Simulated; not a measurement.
# Run report: HfSi₂, single-point calculation (part 1 of 2)

HfSi₂ (slab, 24 atoms in the cell), computed with DFT PBE, scalar-relativistic, plane waves, PAW, no spin polarisation.

It belongs to a series of runs on one base structure; here: (0 2 1) slab cut from the bulk. Figures and captions count atoms from 1; the log counts them from 0 in places.

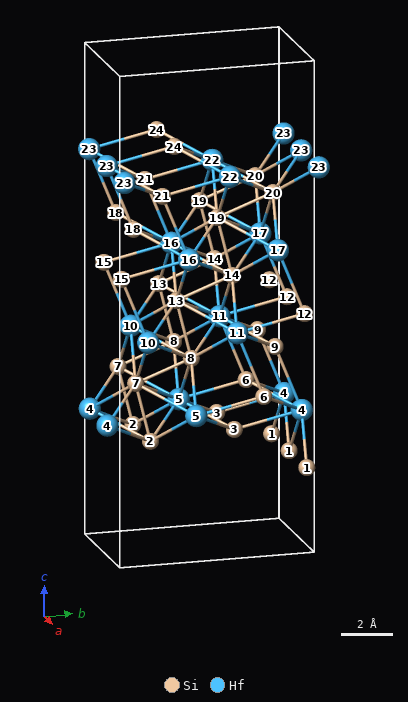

The structure (ball-and-stick view of the 2 × 1 repeat of the cell, with the vacuum cut short, seen slightly off an axis; atoms are numbered from 1 in the order of the input). An atom can appear more than once, as a periodic image.

Input:
```yaml
crystal:
  lattice:
    - [3.6826381087, 0.0, 0.0]
    - [-1.8413190543, 8.1625312873, 0.0]
    - [0.0, 0.0, 27.7265484176]
  atoms:
    - { symbol: Si, position: [0.9817810182, 0.9635620364, 0.2704988694] }
    - { symbol: Si, position: [0.1186948848, 0.2373897696, 0.3038897498] }
    - { symbol: Si, position: [0.325118482, 0.6502369639, 0.3167565303] }
    - { symbol: Hf, position: [0.491080394, 0.9821607879, 0.3415704104] }
    - { symbol: Hf, position: [0.709871412, 0.4197428241, 0.3507854693] }
    - { symbol: Si, position: [0.875833324, 0.7516666481, 0.3755993493] }
    - { symbol: Si, position: [0.0822569212, 0.1645138424, 0.3884661298] }
    - { symbol: Si, position: [0.2191707878, 0.4383415756, 0.4218570103] }
    - { symbol: Si, position: [0.425594385, 0.8511887699, 0.4347237908] }
    - { symbol: Hf, position: [0.591556297, 0.183112594, 0.4595376708] }
    - { symbol: Hf, position: [0.810347315, 0.6206946301, 0.4687527297] }
    - { symbol: Si, position: [0.976309227, 0.9526184541, 0.4935666098] }
    - { symbol: Si, position: [0.1827328242, 0.3654656484, 0.5064333902] }
    - { symbol: Si, position: [0.3196466908, 0.6392933816, 0.5398242707] }
    - { symbol: Si, position: [0.526070288, 0.052140576, 0.5526910512] }
    - { symbol: Hf, position: [0.6920322, 0.3840644, 0.5775049312] }
    - { symbol: Hf, position: [0.910823218, 0.8216464361, 0.5867199901] }
    - { symbol: Si, position: [0.07678513, 0.1535702601, 0.6115338702] }
    - { symbol: Si, position: [0.2832087272, 0.5664174544, 0.6244006507] }
    - { symbol: Si, position: [0.4201225938, 0.8402451876, 0.6577915311] }
    - { symbol: Si, position: [0.626546191, 0.253092382, 0.6706583116] }
    - { symbol: Hf, position: [0.792508103, 0.585016206, 0.6954721916] }
    - { symbol: Hf, position: [0.011299121, 0.0225982421, 0.7046872505] }
    - { symbol: Si, position: [0.177261033, 0.3545220661, 0.7295011306] }
basis:
  ecutwfc: 420
kpoints:
  mp_grid: { grid: [10, 5, 1] }
hamiltonian:
  xc: pbe
scf:
  occupations: { method: gaussian, width: 0.1 }
output:
  forces: true
  eigenvalues: true
efield:
  axis: 3
  dipole_correction: true
  ramp_width: 0.04
```

Launched with:
```bash
dft run input.yaml --threads 8 --pin off --max-ram 15360MiB --backend cpu --events-out ev --progress --plain --runs-dir out
```

Log:
```
Warning: crystal.symmetry: narrowed to the stabiliser of the k-point mesh — unitary ops 2 → 1; excluded 1 operation that carries a point of the 10×5×1 mesh (shift [0, 0, 0]) off the mesh (the run samples exactly the mesh kpoints.mp_grid names, as under crystal.symmetry.detect: false, and its converged state has the mesh's symmetry, not the crystal's; ε∞, the Born charges and the force constants of a linear response (`dielectric:` by the response, `phonons.method: dfpt`) are averaged over those of the crystal's operations that the state keeps within a tolerance, where `mesh_tensors`, `unaveraged_element` or `gamma_mean_max_change_ev_ang2` stands beside them; a row that `dielectric.field_direction` solves alone is averaged likewise, with nothing beside; a Γ-centred mesh of equal divisions is mapped onto itself by every operation and keeps the whole group, as does a half-shifted one under kpoints.further_shifts: images)
Engine: dft, aarch64-unknown-linux-gnu
Pseudopotentials: kind: paw
Pseudopotential: Si, paw, valence charge 4, recommended cutoff 420 eV (normal), Si.paw
Pseudopotential: Hf, paw, valence charge 26, recommended cutoff 420 eV (normal), Hf.paw
Functional definition: PBE
  parameter kappa = 0.804
  parameter beta = 0.06672455060314922
  exchange = pbe_x(kappa = kappa, mu = beta*pi^2/3)
  correlation = pbe_c(beta = beta)
Crystal: 24 atoms, lattice volume = 833.450 Å³
Basis set: ecut = 420 eV, 16237 PW (Γ), exchange–correlation on 50×120×384 points (8 copies of the dense FFT grid, shifted against one another)
Bands: 164, of which v1, the nominal top of the filled ones, is band 136 counted from 1 (135 counted from 0)
Symmetry: 1 space group operations
k-points: 26 of 50 (time reversal used)
Non-local potential: Si, projectors of the file, l = 0: 2, l = 1: 2, l = 2: 2
Non-local potential: Hf, projectors of the file, l = 0: 3, l = 1: 2, l = 2: 2, l = 3: 3
PAW form: soft (Blöchl's): semilocal exchange-correlation on the pseudo side does not see the compensation charge
PAW one-centre angular grid: Si, 110 points (default); XC on 64 Gauss nodes
PAW one-centre angular grid: Hf, 590 points (default); XC on 64 Gauss nodes
Initial density: superposition of atomic densities (neutral atoms: chi_scale 0, normalization atom), corrected by the library's trained network
Initial wavefunctions: pseudopotential atomic-orbital guess
Functional: x = pbe(κ = 0.804, μ = 0.2195149727645171), c = pbe(β = 0.06672455060314922)
SCF iter   1: F=—  HF=-135949.944997 eV  |F-HF|=—  |Δ(HF+E_count)|=         —  Δρ=2.75e-3  dr2=2.41e-1  ethr=1.77e-3  p=0.173 e·Å  D=3.76e-2 V/Å  ΔV_dip=-1.04 eV  dr2_dipole=9.19e-2  V_vac-E_F(+/−)=4.03/5.07 eV  ⟨swp⟩=7.5  Hψ=17755  notcnv=0  defer=38
efield: sawtooth ramp at fractional position 0.9800 (placed from the atoms, in the widest stretch of the axis that holds none; the zero of the levels goes with the place), width 0.0400; the density the first Hamiltonian is built on has a dipole p = 0.173 e·Å; the dipole correction subtracts the counter field D = 3.76e-2 V/Å, which shifts the + side's vacuum level by -1.04 eV against the − side's; the planar-averaged density in the ramp window peaks in size at 1.4e-5 e/Å³
preconditioner: auto → LDOS  [metal: Δε(μ)=0.019 eV  Ē_g=10.610 eV  σ=0.100 eV  W_gap=0.11  n_scr=174 (ndim 8)  ℏωp=18.6 eV  f_vac=0.460  D(μ)=10.44/eV (n_scr^D=34)  β→1.0]
SCF iter   2: F=—  HF=-135949.931198 eV  |F-HF|=—  |Δ(HF+E_count)|=   1.38e-2  Δρ=1.21e-3  dr2=5.60e-2  ethr=8.85e-5  p=0.143 e·Å  D=3.09e-2 V/Å  ΔV_dip=-0.86 eV  dr2_dipole=1.83e-4  V_vac-E_F(+/−)=4.10/4.95 eV  ⟨swp⟩=2.1  Hψ=8475  notcnv=0  defer=494
SCF iter   3: F=—  HF=-135949.925345 eV  |F-HF|=—  |Δ(HF+E_count)|=   5.85e-3  Δρ=5.47e-4  dr2=9.02e-3  ethr=2.06e-5  p=0.143 e·Å  D=3.10e-2 V/Å  ΔV_dip=-0.86 eV  dr2_dipole=1.92e-4  V_vac-E_F(+/−)=4.09/4.95 eV  ⟨swp⟩=2.2  Hψ=7270  notcnv=0  defer=494
SCF iter   4: F=—  HF=-135949.923969 eV  |F-HF|=—  |Δ(HF+E_count)|=   1.38e-3  Δρ=1.21e-4  dr2=2.40e-4  ethr=3.32e-6  p=0.140 e·Å  D=3.03e-2 V/Å  ΔV_dip=-0.84 eV  dr2_dipole=5.87e-10  V_vac-E_F(+/−)=4.09/4.93 eV  ⟨swp⟩=2.5  Hψ=7130  notcnv=0  defer=494
SCF iter   5: F=—  HF=-135949.923997 eV  |F-HF|=—  |Δ(HF+E_count)|=   2.77e-5  Δρ=6.12e-5  dr2=8.81e-5  ethr=8.82e-8  p=0.138 e·Å  D=3.00e-2 V/Å  ΔV_dip=-0.83 eV  dr2_dipole=7.47e-6  V_vac-E_F(+/−)=4.09/4.92 eV  ⟨swp⟩=3.0  Hψ=8542  notcnv=0  defer=494
SCF iter   6: F=—  HF=-135949.923747 eV  |F-HF|=—  |Δ(HF+E_count)|=   2.50e-4  Δρ=3.51e-5  dr2=2.19e-5  ethr=3.24e-8  p=0.138 e·Å  D=2.99e-2 V/Å  ΔV_dip=-0.83 eV  dr2_dipole=9.35e-7  V_vac-E_F(+/−)=4.09/4.92 eV  ⟨swp⟩=2.1  Hψ=7782  notcnv=0  defer=116
SCF iter   7: F=—  HF=-135949.923750 eV  |F-HF|=—  |Δ(HF+E_count)|=   3.56e-6  Δρ=1.39e-5  dr2=5.04e-6  ethr=8.04e-9  p=0.138 e·Å  D=2.99e-2 V/Å  ΔV_dip=-0.83 eV  dr2_dipole=6.17e-7  V_vac-E_F(+/−)=4.09/4.92 eV  ⟨swp⟩=2.6  Hψ=7134  notcnv=0  defer=116
SCF iter   8: F=—  HF=-135949.923751 eV  |F-HF|=—  |Δ(HF+E_count)|=   8.13e-7  Δρ=3.51e-6  dr2=3.04e-7  ethr=1.85e-9  p=0.137 e·Å  D=2.98e-2 V/Å  ΔV_dip=-0.83 eV  dr2_dipole=8.13e-8  V_vac-E_F(+/−)=4.09/4.92 eV  ⟨swp⟩=2.1  Hψ=7128  notcnv=0  defer=116
SCF iter   9: F=-135949.923751 eV  HF=-135949.923751 eV  |F-HF|=2.28e-8  |Δ(HF+E_count)|=   1.25e-7  Δρ=1.54e-6  dr2=3.82e-8  ethr=3.68e-11  p=0.137 e·Å  D=2.98e-2 V/Å  ΔV_dip=-0.83 eV  dr2_dipole=1.19e-9  V_vac-E_F(+/−)=4.09/4.92 eV  ⟨swp⟩=18.6  Hψ=24233  notcnv=0
SCF 1 converged in 9 iterations: F = -135949.923751 eV  dr2 = 3.82e-8
  greatest PAW one-centre occupation: 0.998 electrons in one spin orbital (limit 2), on the Hf atom at site 21 (counted from 0), in its partial waves of l = 3
SCF converged after 9 iterations
Free energy (F): -135949.923751 eV
Harris-Foulkes:  -135949.923751 eV  (|F-HF|=2.28e-8)
Internal energy: -135949.869508 eV  (E = F + TS)
E sigma→0 (E₀):  -135949.896630 eV
Entropy (-TS):   -0.054243 eV (-2.260 meV/atom)
Fermi energy:    4.847497 eV
Dipole field:    D = 0.029832 V/Å  (p = 0.137403 e·Å, saw-weighted, corrected)
Work function:   Φ+ = 4.0907 eV   Φ− = 4.9179 eV
Levels:          The Fermi level and band energies are counted from a zero that moves with the ramp; work functions are not
--- Per-component energies (eV) ---
  E_band       = -2901.263339
  E_kinetic    = 4039.205891
  E_local      = -345856.655707  (includes V_loc(G=0)·N_el)
  E_nonlocal   = -9546.374250
  E_hartree    = 169994.944203
  E_xc         = -3288.377328
  E_vxc        = -2885.437487  (∫ρ·V_xc dr)
  E_paw        = -63615.454517  (= ΣΔE_a)
  E_vpaw       = 11361.786003  (= ΣTr[D̂ρ^β])
  E_aug_tail   = 0.000095  (compensation charges beyond the density's cutoff)
  E_efield     = 0.002049  (sawtooth field / dipole correction)
  E_vefield    = -3.638213  (∫n·V_field dr)
  E_ewald      = 112322.840056
  E_smearing   = -0.054243  (= −TS)
  E_closure    = -0.000000  (closes the sum)
  Σ components = -135949.923751   (vs F -135949.923751, Δ=0.00e0)
--- Forces (eV/Å), atoms counted from 1 ---
  atom   1  Si     0.00057394    -0.06013571    -0.37623450
  atom   2  Si    -0.00161824    -1.23943289    -0.36859978
  atom   3  Si     0.00072879     0.63226748     0.48054443
  atom   4  Hf    -0.00131886     0.59433339     0.22793594
  atom   5  Hf    -0.00033846    -0.09267433     0.42771318
  atom   6  Si     0.00271476    -0.20610475    -0.58103489
  atom   7  Si     0.00041140     0.19470423    -0.28874069
  atom   8  Si     0.00204952     0.13494439    -0.13183081
  atom   9  Si    -0.00384427    -0.02903295     0.06679088
  atom  10  Hf     0.00066672     0.23290748     0.06959566
  atom  11  Hf     0.00050094    -0.22841134     0.39296356
  atom  12  Si     0.00005666    -0.04111434     0.00248653
  atom  13  Si    -0.00038890     0.13771308    -0.01316735
  atom  14  Si    -0.00036550    -0.04941262    -0.07526085
  atom  15  Si    -0.00062587    -0.04593397    -0.04600440
  atom  16  Hf    -0.00052341     0.15169729    -0.26071776
  atom  17  Hf     0.00039679    -0.11561420     0.01851958
  atom  18  Si     0.00063081    -0.07703028     0.24928748
  atom  19  Si     0.00023539     0.07834449     0.47132602
  atom  20  Si     0.00167178    -0.13848032     1.18587597
  atom  21  Si     0.00007528     0.26263371     0.78627408
  atom  22  Hf    -0.00146273    -0.07009426    -0.77523294
  atom  23  Hf    -0.00095002     0.43221421    -1.16733818
  atom  24  Si     0.00072361    -0.45827839    -0.29523350
  max |Σ_I F_I| component: 8.24e-5 eV/Å
--- Band table (eV; the first three rows and the last of 26) ---
```

Timing: the PBE single point behind this (24 atoms in its input) took 76 s on 8 threads of Arm Neoverse V1, with a peak memory of 5.8 GiB. The host was shared with other jobs. The program was a development build.
